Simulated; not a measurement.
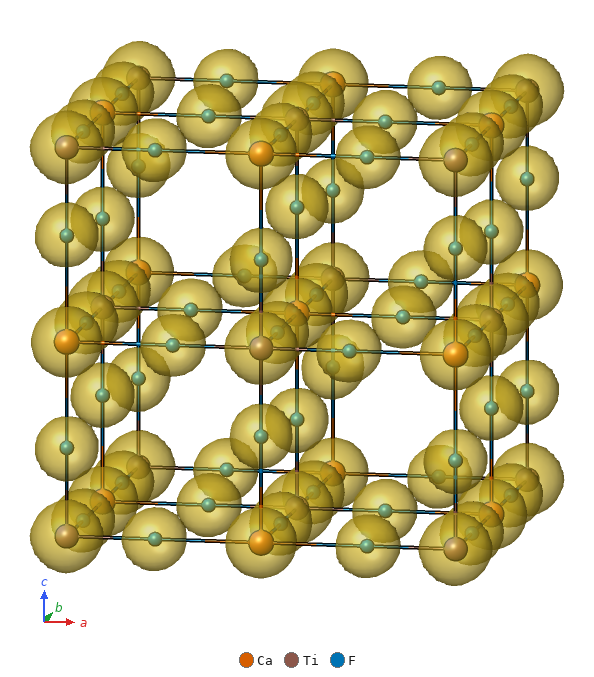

Figure 1: CaTiF6. Isosurface of the valence charge density (pseudo) at 1.5 e/Å³ (yellow), seen slightly off an axis. Sticks mark near contacts.

Space group Fm-3m; a cell that goes back to a database of computed crystals (as listed there, or changed since), not necessarily the ambient phase; started from the MgZrF6-225 prototype, which need not be the ambient phase; computed without spin polarisation.

Computed with an electronic-structure code, DFT, r2SCAN+rVV10, plane waves, PAW.

Core electrons are frozen (PAW), and the valence fields are smoothed inside the atomic spheres.

What does this surface tell about the bonding?

Answer. At this value the density breaks into separate islands; it holds about 70 % of the electrons treated as valence (semicore included). It bridges none of the near contacts. It is pinched off along the sampled Ti–F (1.87 Å) and Ca–F (2.24 Å) contacts. On the grid the lowest density along these lines, outside the cores, is 0.79 e/Å³ (Ti–F, 1.87 Å) and 0.28 e/Å³ (Ca–F, 2.24 Å).

Does the calculation give a band gap?

Answer. It is gapped, with a Kohn–Sham gap of 5.4 eV at the computed k-points (the band edges may lie off the mesh, which would make the gap smaller).

The r2SCAN+rVV10 relaxation behind this (8 atoms in its input) needed 18 s of wall time on 4 threads of Arm Neoverse V1, with a peak memory of 1 GiB. The command was `dft run input.yaml --threads 4 --pin off --max-ram 4608MiB --backend cpu --events-out ev --progress --plain --runs-dir out`. The host was shared, so the time is rough. The program was a development build.
